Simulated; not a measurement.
System: Ru (space group Pm-3m).

Calculation: plane-wave DFT, scalar-relativistic PAW made under PBE with cores redone for the functional, no dispersion; the given relaxed cell is scaled uniformly, energy at zero smearing counts from the unscaled cell, pressure at the given Fermi-Dirac smearing is positive in compression. All runs: no spin polarisation.

smearing width 0.1 eV; k mesh 14×14×14.

Settings that differ: r2SCAN: wave cutoff 500 eV; PBE: wave cutoff 420 eV; V(given) differs: r2SCAN 15.47 Å³/atom, PBE 15.85 Å³/atom.

Predict the pressure against V/V(given), with one curve for each functional. The cases: r2SCAN; PBE.

The fitted equilibrium volumes, smallest first, are r2SCAN 15.46, PBE 15.84 Å³/atom. The fitted bulk moduli, smallest first, are PBE 220, r2SCAN 239 GPa. For r2SCAN, the pressure falls from 41.46 GPa at V/V(given) 0.88 to −20.44 GPa at 1.12, and changes sign near 1.00. For PBE, the pressure falls from 38.02 GPa at V/V(given) 0.88 to −18.78 GPa at 1.12, and changes sign near 1.00.

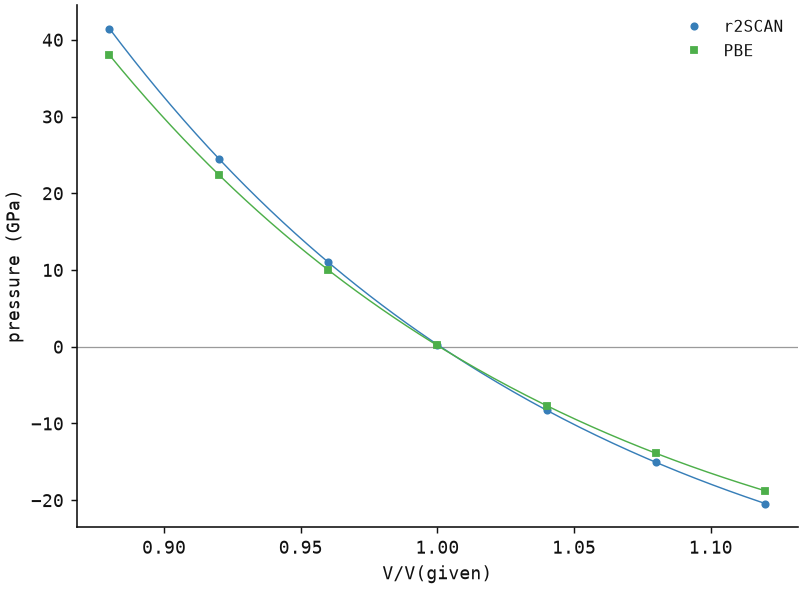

Wall times: PBE equation of state (7 runs), 1.9 to 3.4 s each; r2SCAN equation of state (7 runs), 3.2 to 5.9 s each. They ran on one thread of Intel Xeon Platinum 8259CL (Skylake/Cascade Lake). This isn't a like-for-like benchmark. The hosts were shared, so the times are rough. The program was a development build.
